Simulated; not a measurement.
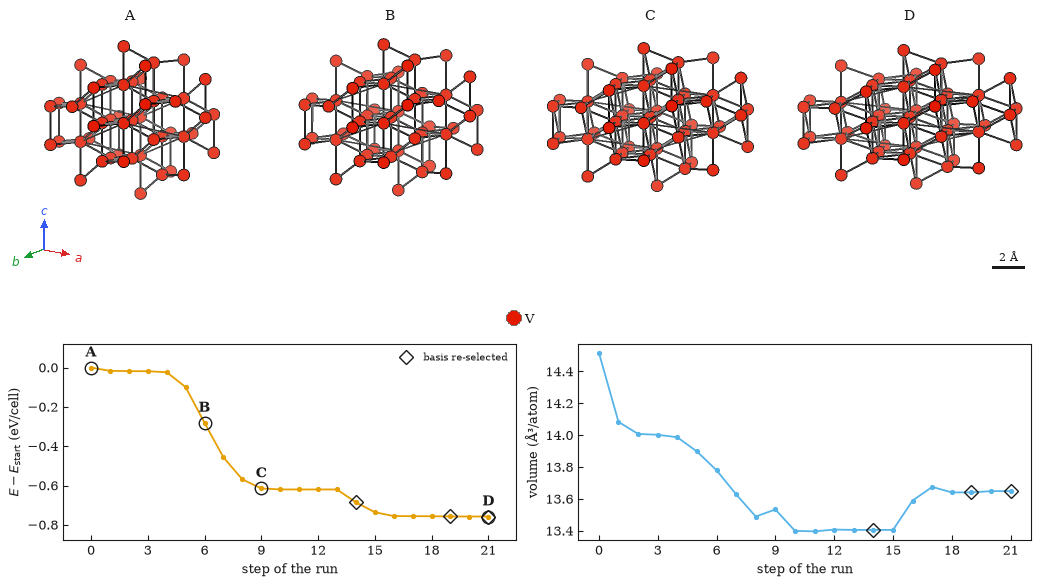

Frames of a relaxation of solid V (a generated structure, set up in I4_1/amd), marked on the history of the run. Style: ball-and-stick. Shown: the conventional cell (2 times the calculation's cell), from a free direction. Lengths and directions refer to the drawn axes.

Phase: beta-Sn type.

Computed with DFT, PBE, plane waves (420 eV) with PAW, scalar-relativistic. Settings: plane-wave cutoff 420 eV; k-point mesh 14 × 14 × 9; occupations fermi dirac; smearing width 0.1 eV; no spin polarisation; cell and atoms relaxed; force threshold 0.01 eV/Å; at most 60 steps.

Describe the path.

Answer. No atom moves by more than 0.005 Å relative to the cell. The volume changes by −6.0 %, with a = b 4.738 → 5.112 Å (+7.9 %), c 2.587 → 2.455 Å (−5.1 %), γ 90.0° → 121.7°. Some distances before and after: V–V 3.591 → 2.776 Å, V–V 2.456 → 2.628 Å, V–V 2.587 → 2.455 Å. New near contacts form: V–V (3.59 → 2.78 Å). Bond angles that change, for instance: V–V–V 94.0° → 63.8°, V–V–V 94.0° → 123.4°, V–V–V 149.5° → 153.0°. The space group (tolerance 0.01 Å) goes from I4_1/amd (No. 141) to Fddd (No. 70). The energy falls by 0.758 eV per cell of the calculation in 18 accepted moves (21 points after the start). The largest force component goes from 0.00036 to 0.00017 eV/Å. The pressure goes from −4.94 to 0.02 GPa. At 3 points the geometry stayed and the basis and grid were re-selected for the new cell (energy shift of 65.3 meV per cell of the calculation at most each time). Energy changes below include the shifts from bases selected anew. From step 0 to 6: volume −5.1 %, energy −0.281 eV per cell of the calculation. From step 6 to 9: volume −1.8 %, energy −0.334 eV per cell of the calculation. From step 9 to 21: volume +0.8 %, energy −0.143 eV per cell of the calculation.

The PBE relaxation behind this (2 atoms in its input) took 8.8 min on one thread of Intel Xeon Platinum 8259CL (Skylake/Cascade Lake). The command was `dft run input.yaml --threads 1 --pin off --max-ram 3584MiB --backend cpu --events-out ev --progress --plain --runs-dir out`. The host was shared, and the program was a development build.
